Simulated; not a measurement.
# Two runs on GeSe

System: GeSe (Immm, 2 atoms in the cell).
Method of run A: DFT, PBE, plane waves, PAW, no spin polarisation.

The structure was built on a prototype by a generator. The geometry comes from this level: r2SCAN (a point of a series of strains). Text and figures count atoms from 1; the logs count them from 0 in places.

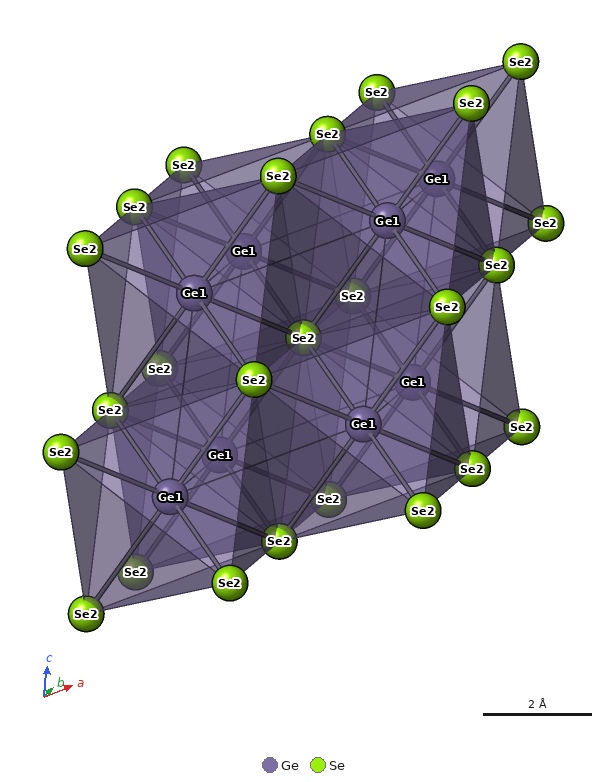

Figure 1. The structure as given in the input (polyhedral view of the reduced cell, seen slightly off an axis; polyhedra are completed across the faces of the cell; atoms are numbered from 1 in the order of the input).

The input, run A:
```yaml
crystal:
  lattice:
    - [0.0302170735, 2.8108905625, 2.8108905625]
    - [2.8108905625, 0.0302170735, 2.8108905625]
    - [2.841107636, 2.841107636, 0.0]
  atoms:
    - { symbol: Ge, position: [0.0, 0.0, 0.0] }
    - { symbol: Se, position: [0.5, 0.5, 0.5] }
kpoints:
  mp_grid: { grid: [8, 8, 8] }
  band_path:
    path:
      - [0.0, 0.0, 0.0]
      - [0.5, 0.0, 0.5]
      - [0.625, 0.25, 0.625]
      - [0.375, 0.375, 0.75]
      - [0.5, 0.5, 0.5]
      - [0.5, 0.25, 0.75]
      - [-0.018311, -0.012533, 0.486247]
      - [-0.018229, 0.487467, -0.003011]
    npoints: 1
hamiltonian:
  xc: pbe
scf:
  occupations: { method: fermi_dirac, width: 0.02 }
  n_extra_bands: 4
output:
  forces: true
  stress: true
  eigenvalues: true
```

Launched with:
```bash
dft run input.yaml --threads 4 --pin off --max-ram 3686MiB --backend cpu --events-out ev --progress --plain --runs-dir out
```

Hardware: 4 threads of Arm Neoverse N1, 98 GiB of memory available, shared host.

Output, shortened to warnings, some set-up lines, iterations and results (run A):
```
Basis set: ecut = 420 eV, 881 PW (Γ), exchange–correlation on 54×54×54 points (8 copies of the dense FFT grid, shifted against one another)
Symmetry: 8 space group operations
k-points: 95 of 512
Initial density: superposition of atomic densities (neutral atoms: chi_scale 0, normalization atom), corrected by the library's trained network
[...]
SCF iter   1: F=—  HF=-9764.485588 eV  |F-HF|=—  |Δ(HF+E_count)|=         —  Δρ=1.91e-3  dr2=2.51e-3  ethr=1.77e-3  ⟨swp⟩=6.1  Hψ=8063  notcnv=0
SCF iter   2: F=—  HF=-9764.485045 eV  |F-HF|=—  |Δ(HF+E_count)|=   5.43e-4  Δρ=9.09e-4  dr2=5.43e-4  ethr=8.35e-6  ⟨swp⟩=2.8  Hψ=4265  notcnv=0
SCF iter   3: F=—  HF=-9764.484989 eV  |F-HF|=—  |Δ(HF+E_count)|=   5.63e-5  Δρ=3.47e-4  dr2=8.19e-5  ethr=1.81e-6  ⟨swp⟩=2.5  Hψ=3150  notcnv=0
SCF iter   4: F=—  HF=-9764.484977 eV  |F-HF|=—  |Δ(HF+E_count)|=   1.19e-5  Δρ=1.36e-4  dr2=6.43e-6  ethr=2.73e-7  ⟨swp⟩=2.0  Hψ=2745  notcnv=0
SCF iter   5: F=—  HF=-9764.484978 eV  |F-HF|=—  |Δ(HF+E_count)|=   7.88e-7  Δρ=5.35e-5  dr2=4.73e-7  ethr=2.14e-8  ⟨swp⟩=2.1  Hψ=3202  notcnv=0
SCF iter   6: F=-9764.484978 eV  HF=-9764.484978 eV  |F-HF|=2.79e-8  |Δ(HF+E_count)|=   6.56e-7  Δρ=1.12e-5  dr2=3.68e-8  ethr=3.33e-10  ⟨swp⟩=5.1  Hψ=8111  notcnv=0
SCF 1 converged in 6 iterations: F = -9764.484978 eV  dr2 = 3.68e-8
NSCF: frozen V_eff on 8 k-points
SCF converged after 6 iterations
Free energy (F): -9764.484978 eV
Harris-Foulkes:  -9764.484978 eV  (|F-HF|=2.79e-8)
Internal energy: -9764.484759 eV  (E = F + TS)
E sigma→0 (E₀):  -9764.484869 eV
Entropy (-TS):   -0.000219 eV (-0.110 meV/atom)
Fermi energy:    9.734495 eV
--- Per-component energies (eV) ---
  E_band       = -505.097217
  E_kinetic    = 227.383339
  E_local      = -4545.711662  (includes V_loc(G=0)·N_el)
  E_nonlocal   = -182.141957
  E_hartree    = 2120.590419
  E_xc         = -179.610289
  E_vxc        = -162.322827  (∫ρ·V_xc dr)
  E_paw        = -3925.471722  (= ΣΔE_a)
  E_vpaw       = -83.491998  (= ΣTr[D̂ρ^β])
  E_aug_tail   = -0.000210  (compensation charges beyond the density's cutoff)
  E_ewald      = -3279.522677
  E_smearing   = -0.000219  (= −TS)
  E_closure    = 0.000000  (closes the sum)
  Σ components = -9764.484978   (vs F -9764.484978, Δ=0.00e0)
--- Forces (eV/Å), atoms counted from 1 ---
  atom   1  Ge     0.00000000    -0.00000000     0.00000000
  atom   2  Se    -0.00000000     0.00000000     0.00000000
  max |Σ_I F_I| component: 6.31e-30 eV/Å
--- Stress (GPa, compression-positive) ---
        1.325322      -0.558223      -0.000000
       -0.558223       1.325322      -0.000000
       -0.000000      -0.000000       1.302522
  P = ⅓ Tr σ = 1.3177 GPa (13.177 kbar)
```

The input of run B differs as follows (lines with − go, lines with + come):
```diff
-  xc: pbe
+  xc: r2scan
```

How does run B compare with run A?

The total energies belong to different methods, so their difference says nothing on which is more stable or more accurate. The pressure goes from 1.32 to −0.02 GPa. The functional changes from PBE to r2SCAN. The number of SCF iterations is the same. The default cutoff goes from 420 to 500 eV with the change. The plane waves at Γ go from 881 to 1135. On the same kind of shared host run B took about 2.1 times as long.

Output, shortened to warnings, some set-up lines, iterations and results (run B):
```
Basis set: ecut = 500 eV, 1135 PW (Γ), exchange–correlation on 120×120×120 points (64 copies of the dense FFT grid, shifted against one another)
Symmetry: 8 space group operations
k-points: 95 of 512
Initial density: superposition of atomic densities (neutral atoms: chi_scale 0, normalization atom), corrected by the library's trained network
[...]
SCF iter   1: F=—  HF=-9781.293994 eV  |F-HF|=—  |Δ(HF+E_count)|=         —  Δρ=5.42e-3  dr2=1.39e-2  dr2_τ=2.05e-3  ethr=1.77e-3  ⟨swp⟩=6.0  Hψ=8107  notcnv=0
SCF iter   2: F=—  HF=-9781.302752 eV  |F-HF|=—  |Δ(HF+E_count)|=   8.76e-3  Δρ=1.58e-3  dr2=6.81e-4  dr2_τ=1.59e-4  ethr=4.64e-5  ⟨swp⟩=2.7  Hψ=4546  notcnv=0
SCF iter   3: F=—  HF=-9781.303015 eV  |F-HF|=—  |Δ(HF+E_count)|=   2.63e-4  Δρ=7.70e-4  dr2=2.06e-4  dr2_τ=5.12e-6  ethr=2.27e-6  ⟨swp⟩=2.0  Hψ=3563  notcnv=0
SCF iter   4: F=—  HF=-9781.303119 eV  |F-HF|=—  |Δ(HF+E_count)|=   1.04e-4  Δρ=2.76e-4  dr2=4.33e-5  dr2_τ=1.70e-6  ethr=6.86e-7  ⟨swp⟩=2.0  Hψ=2646  notcnv=0
SCF iter   5: F=—  HF=-9781.303101 eV  |F-HF|=—  |Δ(HF+E_count)|=   1.81e-5  Δρ=4.68e-5  dr2=8.44e-7  dr2_τ=2.29e-8  ethr=1.44e-7  ⟨swp⟩=2.0  Hψ=2742  notcnv=0
SCF iter   6: F=-9781.303100 eV  HF=-9781.303100 eV  |F-HF|=2.06e-8  |Δ(HF+E_count)|=   1.90e-7  Δρ=1.14e-5  dr2=7.93e-8  dr2_τ=1.75e-9  ethr=3.33e-10  ⟨swp⟩=5.7  Hψ=8217  …
SCF 1 converged in 6 iterations: F = -9781.303100 eV  dr2 = 7.93e-8
NSCF: frozen V_eff on 8 k-points
SCF converged after 6 iterations
Free energy (F): -9781.303100 eV
Harris-Foulkes:  -9781.303100 eV  (|F-HF|=2.06e-8)
Internal energy: -9781.303019 eV  (E = F + TS)
E sigma→0 (E₀):  -9781.303060 eV
Entropy (-TS):   -0.000082 eV (-0.041 meV/atom)
Fermi energy:    9.778536 eV
--- Per-component energies (eV) ---
  E_band       = -528.191545
  E_kinetic    = 227.099792
  E_local      = -4547.668134  (includes V_loc(G=0)·N_el)
  E_nonlocal   = -180.599010
  E_hartree    = 2122.285281
  E_xc         = -166.891968
  E_vxc        = -173.126504  (∫ρ·V_xc dr)
  E_paw        = -3953.155570  (= ΣΔE_a)
  E_vpaw       = -107.586464  (= ΣTr[D̂ρ^β])
  E_aug_tail   = -0.000196  (compensation charges beyond the density's cutoff)
  E_vtau       = 9.119812  (kinetic-family band-sum trace: ∫τ·v_τ [+ j·A + Jᵃ·Aᵃ] dr)
  E_ewald      = -3279.522677
  E_core_change = -2.850536  (= ΣΔE_core)
  E_smearing   = -0.000082  (= −TS)
  E_closure    = -0.000000  (closes the sum)
  Σ components = -9781.303100   (vs F -9781.303100, Δ=0.00e0)
--- Forces (eV/Å), atoms counted from 1 ---
  atom   1  Ge     0.00000000    -0.00000000     0.00000000
  atom   2  Se    -0.00000000     0.00000000    -0.00000000
  max |Σ_I F_I| component: 3.16e-30 eV/Å
--- Stress (GPa, compression-positive) ---
       -0.002737      -0.526235      -0.000000
       -0.526235      -0.002737      -0.000000
       -0.000000      -0.000000      -0.060211
  P = ⅓ Tr σ = -0.0219 GPa (-0.219 kbar)
```

The two runs side by side:

```csv
quantity,run A,run B
outcome,converged,converged
free energy per atom (eV),−4882.2425,−4890.6516
gap on the mesh (eV),0.00,0.00
pressure (GPa),1.32,−0.02
largest force (eV/Å),0.000,0.000
SCF iterations,6,6
irreducible k-points,95,95
plane waves at Γ,881,1135
wall time (shared host),2.6 s,5.5 s
```
